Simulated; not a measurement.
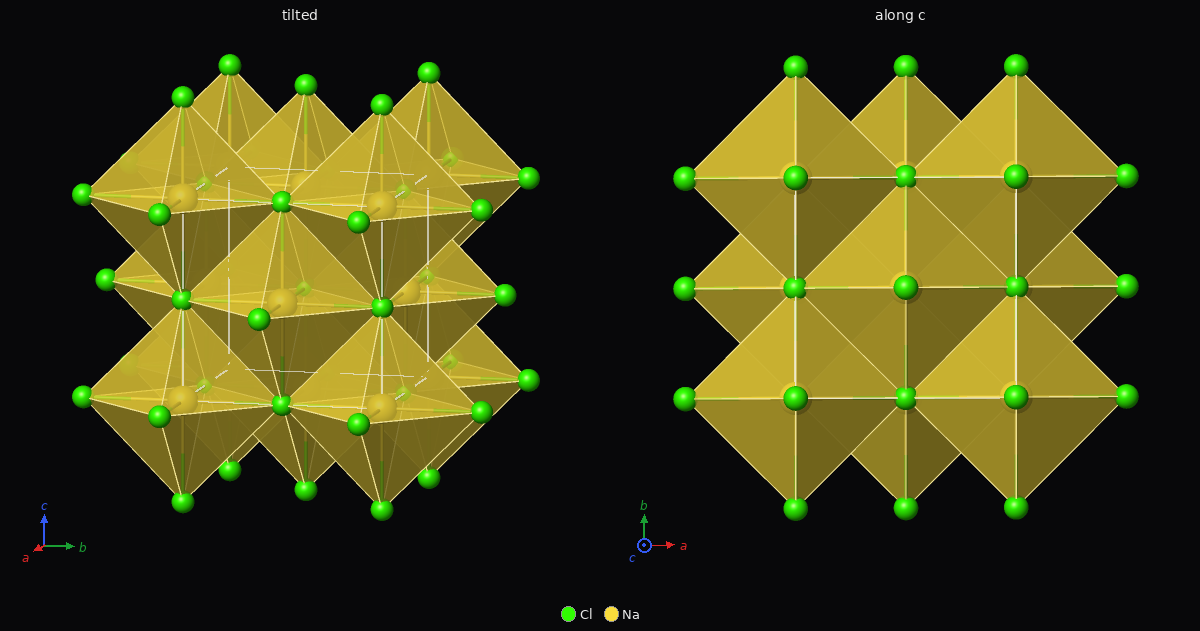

This polyhedral model is shown slightly off an axis and along the c axis. Thin lines show the drawn cell (a repeat of the simulation cell), with boundary atoms drawn in all their periodic places. A few atoms beyond the faces are included.

NaCl, a = 5.605 Å, b = 5.605 Å, c = 5.605 Å, α = 90.00°, β = 90.00°, γ = 89.65°. Strictly the space group is Immm (No. 71, within 0.01 Å). It is a distorted form of a face-centred cubic structure, space group Fm-3m (No. 225) within 0.25 Å: rock salt (NaCl type). It goes back to a structure type filled with these elements by a generator (whether the compound takes this form wasn't checked). The cell was then strained or its atoms displaced on purpose. It was run through an electronic-structure code as a DFT input.

This one geometry was computed with an electronic-structure code (DFT, plane waves, PAW) at three levels of theory: r2SCAN, PBE and HSE06. It was relaxed with r2SCAN and then strained.

> How does the band gap change with the level of theory?

PBE: a gap of 5.17 eV, direct; r2SCAN: a gap of 5.96 eV, direct; HSE06: a gap of 6.55 eV, direct.

> Collect the results in a table.

| level | cutoff (eV) | k-mesh of the run's cell | gap (eV) | pressure (GPa) |
| --- | --- | --- | --- | --- |
| r2SCAN | 500 | 8×8×8 | 5.96 | 0.0 |
| PBE | 420 | 8×8×8 | 5.17 | 1.3 |
| HSE06 | 420 | 6×6×6 | 6.55 | 0.7 |

Gaps are taken on the k-mesh, the band path or extra points of each run.

Wall times with 2 atoms in the input: PBE single point, 1.2 s; r2SCAN single point, 2.5 s; HSE06 single point, 26 s. They ran on 4 threads (processor not recorded). Launch command: `dft run input.yaml --threads 4 --pin off --max-ram 3686MiB --backend cpu --events-out ev --progress --plain --runs-dir out`. This isn't a like-for-like benchmark. The program was a development build.
